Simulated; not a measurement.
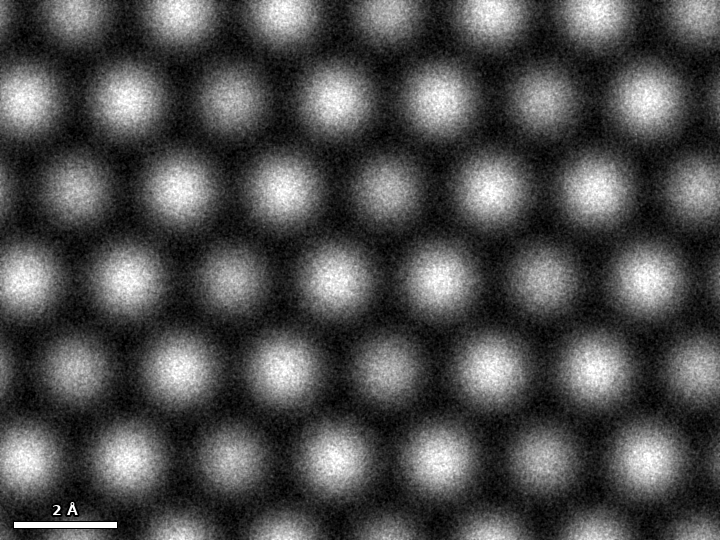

HAADF-like image of Sb2Ru (P-3m1, No. 164) along [001]. Simulated incoherent Z contrast: every atom adds Z^1.7 spread by a probe of 1.18 Å full width; channelling and multiple scattering are left out. The probe carries 15 % of its weight in a tail 2.5 times as wide. Shot noise was added. Model: coordinates from a relaxation at fixed volume with DFT PBEsol, scalar-relativistic, plane waves, PAW; the starting structure was generated, so it need not be a known form of this composition.

What can be read from this image?

Answer. The columns repeat on a hexagonal net with a repeat of 3.50 Å (plane group p6mm). The brightest columns hold 1 Sb per repeat; in falling brightness follow 1 Ru (about 75 %). Brightness is counted from the darkest point of the image. The shortest distance between visible columns is 2.02 Å in projection. Along the beam the structure repeats every 5.88 Å (by the cell; the image doesn't show it).

| column | atoms along the beam per repeat | peak brightness |
| --- | --- | --- |
| Sb | 1 Sb | 100 % |
| Ru | 1 Ru | 75 % |

Time and hardware: the PBEsol fixed-volume relaxation behind this (3 atoms in its input) needed 13 s on 4 threads (processor not recorded). The program was a development build.
